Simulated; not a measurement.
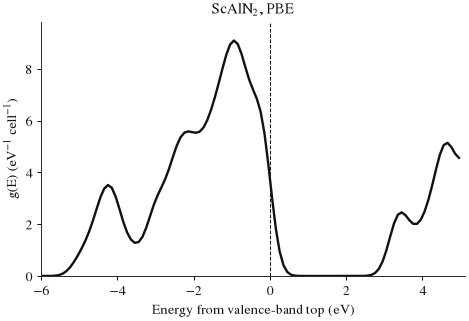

Density of states. Energies are counted from the top of the valence band. The DOS curve is built from the levels of the k mesh with Gaussians 0.55 eV wide, which also blur the band edges; ripples of that width can come from the mesh.

Structure: ScAlN2 (ordered alloy on wurtzite lattice), space group P3m1, 8 atoms in the cell, relaxed with r2SCAN; a = 3.304 Å, c = 10.442 Å (hexagonal axes).

Method: PBE, built-in PAW set, no spin polarisation, no spin-orbit coupling, 12×12×4 k mesh, 420 eV cutoff, Fermi-Dirac smearing of 0.02 eV.

### Metal or insulator, going by the density of states?

There is a gap; over the k points computed it is 3.12 eV (direct to within 0.02 eV).

### Where is the tallest peak of the filled states in the window?

Within the window shown, the tallest peak of the filled states lies 0.9 eV under the valence-band top, at about 9.1 states per eV and cell.

LDA, GGA and most meta-GGA functionals understate gaps. The cell was built by a generator and needn't be a form met in nature.

Timing: the PBE band structure behind this (8 atoms in its input) took 7.8 s on 4 threads of Arm Neoverse V2. Launch command: `dft run input.yaml --threads 4 --pin off --max-ram 6451MiB --backend cpu --events-out ev --progress --plain --runs-dir out`. The host was shared, and the program was a development build.
